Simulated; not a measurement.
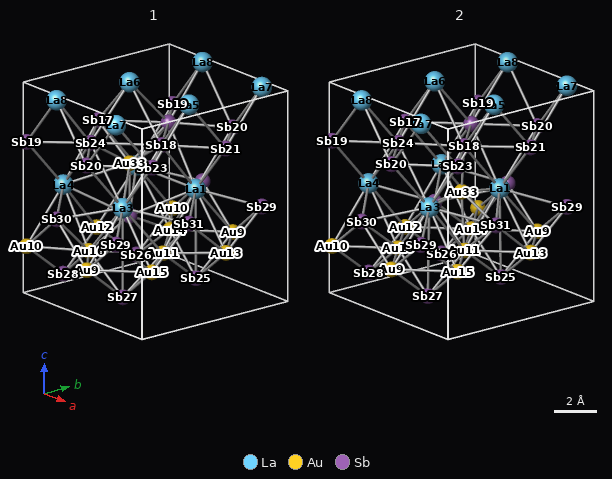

Two geometries of a defect cell of composition La₈Sb₁₆Au₉, drawn at one scale. One is the start of a relaxation, the other its converged end. A ball-and-stick model of the cell of the calculation (origin shifted), seen from a free direction.

Theory: DFT PBE, scalar-relativistic, plane waves, PAW. Settings: plane-wave cutoff 420 eV; k-point mesh 3 × 3 × 2; occupations gaussian; smearing width 0.05 eV; mesh shifted by (0, 0, 0.5); no spin polarisation; atoms relaxed in a fixed cell; force threshold 0.03 eV/Å; at most 40 steps.

### Which one is relaxed?

Structure 1 is the relaxed one. Atoms near the defect were shaken at random by about 0.05 Å in each direction, so part of the fall in energy undoes that. The largest move is that of an Au atom, 2.14 Å along [−2 0 1]. Largest moves by element: Au 2.14 Å, Sb 0.69 Å, La 0.11 Å. The cell stays as it was. Near-neighbour distances that change, for instance: Au–Sb 2.747 → 4.844 Å, Au–Sb 4.879 → 2.854 Å, Au–Au 2.894 → 4.609 Å, Au–La 4.812 → 3.393 Å. New bonds form, among them: Au–La (4.79 → 3.39 Å), Au–La (4.81 → 3.39 Å), Au–Sb (4.88 → 2.85 Å). Bonds break, among them: Au–Sb (2.75 → 4.84 Å). Bond angles that change, for instance: La–Au–La 162.0° → 83.2°, La–Au–Sb 97.5° → 68.6°, La–Au–Sb 93.4° → 68.6°. The energy falls by 10.108 eV per cell of the calculation in 15 accepted moves (16 points after the start). The largest force component goes from 15 to 0.0086 eV/Å. The line search rejected the trial step at point 15 of the run, counted from 0.

The PBE relaxation behind this (33 atoms in its input) took 29 min (wall time) on 8 threads of Arm Neoverse V1, with a peak memory of 8.5 GiB. The command was `dft run input.yaml --threads 8 --pin off --max-ram 14336MiB --backend cpu --events-out ev --progress --plain --runs-dir out`. The host was shared with other jobs. The program was a development build.
